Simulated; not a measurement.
Consider MnCoO$_{3}$.

```
Co Mn O
1.0
     2.33193   -4.46721    0.00000
    -2.33193    1.62496    4.16119
   -11.67061   -6.09218   -4.16119
Co Mn O
6 6 18
Cartesian
  -10.6637 -8.4089 -2.6923
  -7.5509 -3.9416 -2.6923
  -4.4380 -2.3167 1.4689
  -7.2326 -6.6178 -1.4689
  -4.1197 -2.1505 -1.4689
  -1.0069 -0.5256 2.6923
  -10.0134 -5.2271 -3.5703
  -6.9005 -3.6021 0.5909
  -1.4556 -3.6021 0.5909
  -10.2150 -5.3323 -0.5909
  -4.7701 -5.3323 -0.5909
  -1.6572 -0.8651 -0.5909
  -8.0417 -5.9316 -3.1209
  -4.9289 -4.3067 1.0403
  0.5161 -4.3067 1.0403
  -8.7530 -6.5445 -0.2289
  -5.6401 -2.0773 -0.2289
  -0.1952 -2.0773 -0.2289
  -9.4642 -4.0735 -1.8517
  -6.3514 -2.4486 2.3095
  -0.9064 -2.4486 2.3095
  -12.1867 -4.6278 -1.0403
  -6.7417 -4.6278 -1.0403
  -1.2970 -4.6278 -1.0403
  -11.4754 -6.8571 0.2289
  -6.0305 -6.8571 0.2289
  -2.9177 -2.3899 0.2289
  -10.7642 -6.4859 -2.3095
  -4.5383 -0.3937 1.8517
  -5.3193 -6.4859 -2.3095
```

Space group R-3; built by placing these elements on a known structure type; not relaxed (largest force 1.4 eV/Å); computed pressure about −32 GPa in this cell; computed without spin polarisation.

Method: DFT, PAW plane waves, r2SCAN.

> Predict the electron localisation function between the atoms.

Mn–O (1.93 Å): the ELF peaks at about 0.85 in the valence shell of O, 0.6 Å from its nucleus, and is about 0.20 at the midpoint: no localised pair shows between them.
Co–O (1.96 Å): the ELF peaks at about 0.85 in the valence shell of O, 0.6 Å from its nucleus, and is about 0.20 at the midpoint (no localised pair shows between them).
Co–O (2.09 Å): the ELF peaks at about 0.85 in the valence shell of O, 0.6 Å from its nucleus, and is about 0.20 at the midpoint: no localised pair shows between them.
Mn–O (2.14 Å): the ELF peaks at about 0.85 in the valence shell of O, 0.6 Å from its nucleus, and is about 0.20 at the midpoint: no localised pair shows between them.

> Does the calculation give a band gap?

It has no gap at the Fermi level in this calculation; for some compounds with open d or f shells that is a failure of the functional, or of the magnetic order tried, and not a property.

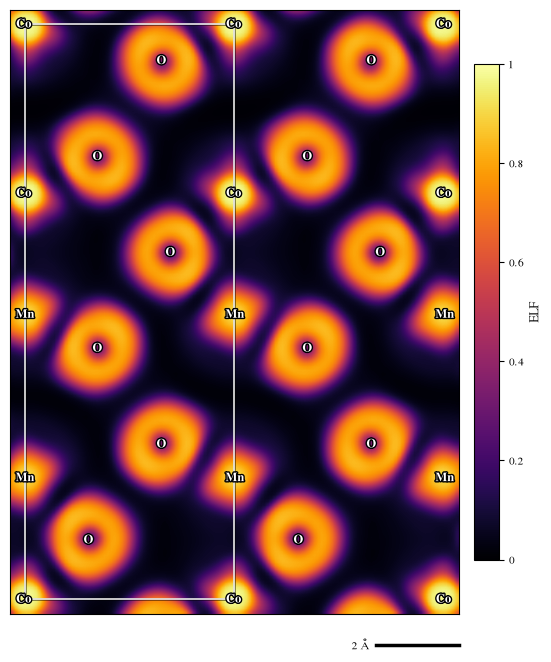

Computed electron localisation function on the (010) plane of the conventional cell. 

Timing: the run behind this (10 atoms in its input) took 3 min on one thread (processor not recorded). The program was a development build.
